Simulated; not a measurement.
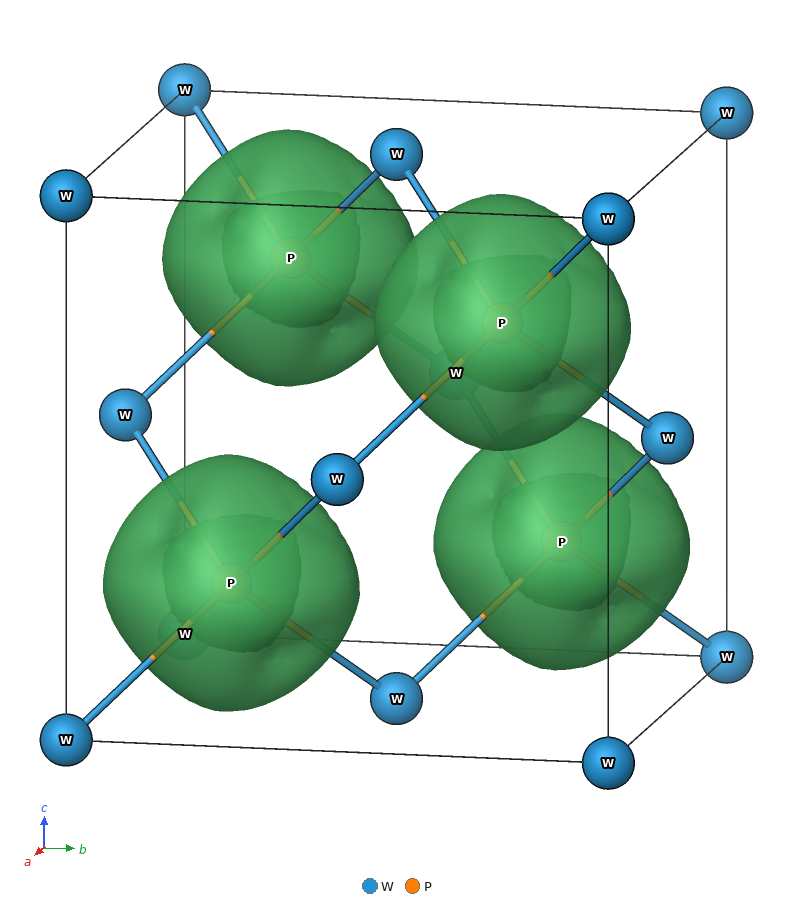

Figure 1: PW. Isosurface of the electron localisation function at 0.65 (green), seen at an oblique angle. Core shells and regions of very low density are left out. Sticks mark near contacts.

Space group F-43m; started from the zincblende prototype, which need not be the ambient phase; computed pressure about −2 GPa in this cell; computed without spin polarisation.

Computed with DFT r2SCAN, scalar-relativistic, plane waves, PAW.

Core electrons are frozen (PAW), and the valence fields are smoothed inside the atomic spheres.

```
W P
1.0
     5.42211    0.00000    0.00000
     0.00000    0.00000   -5.42211
     0.00000    5.42211    0.00000
W P
4 4
Cartesian
  2.7111 0.0000 -2.7111
  0.0000 2.7111 -2.7111
  0.0000 0.0000 0.0000
  2.7111 2.7111 0.0000
  1.3555 1.3555 -4.0666
  4.0666 4.0666 -4.0666
  4.0666 1.3555 -1.3555
  1.3555 4.0666 -1.3555
```

Q: Identify the bonds, lone pairs and shells in this picture.

A: The ELF exceeds this value in four regions wrapped around P (the valence shell of each), counted in one cell of 8 atoms. Any copies at cell faces, edges or corners count once. Profiles from the grid: P–W (2.35 Å): the ELF peaks at about 0.85 in the valence shell of P, 0.8 Å from its nucleus, and is about 0.55 at the midpoint.

The r2SCAN single point behind this (2 atoms in its input) took 5 s of wall time on 2 threads of Arm Neoverse V2, with a peak memory of 0.46 GiB. Command: `dft run input.yaml --threads 2 --pin off --max-ram 2662MiB --backend cpu --events-out ev --progress --plain --runs-dir out`. The host was shared, and the program was a development build.
